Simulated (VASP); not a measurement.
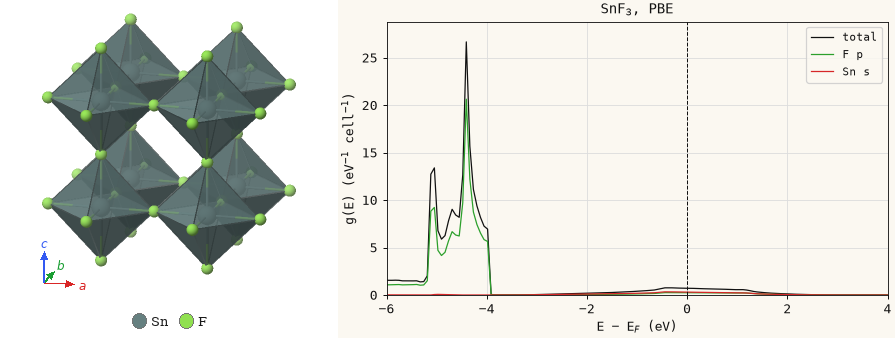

Describe the figure.

Density of states of SnF₃, space group Pm-3m, 4 atoms in the cell (cubic a = 4.326 Å), beside the structure. Level of theory: PBE, VASP PAW PBE potentials, release 64 (Sn_d, F), no spin polarisation, no spin-orbit coupling, 8×8×8 k mesh in the self-consistent step, 520 eV cutoff, Gaussian smearing of 0.1 eV; code VASP 6.6.1. Energies are counted from the Fermi level. The partial curves are projected inside the PAW spheres; the rest of the total lies in parts that aren't drawn and between the spheres.

It is a metal. The density of states at the Fermi level is about 0.71 per eV and cell (mean within 0.25 eV), or 0.18 per atom. By projected weight, the states within 0.3 eV of the Fermi level are Sn s (49 %) and F p (39 %). The tallest peak in the window is at −4.4 eV; by projected weight it is F p almost alone (inside the spheres).

The density of states was taken on a 12×12×12 mesh with the tetrahedron method. An odd number of electrons without spin polarisation forces a metal. The cell was built by a generator and needn't be a form met in nature.

Time and hardware: the VASP run behind this (4 atoms in its input) took 23 s on 2 MPI ranks of Intel Xeon 6975P-C (Granite Rapids). Command: `mpirun -np 2 vasp_std > vasp.out`. The host was shared with other jobs.
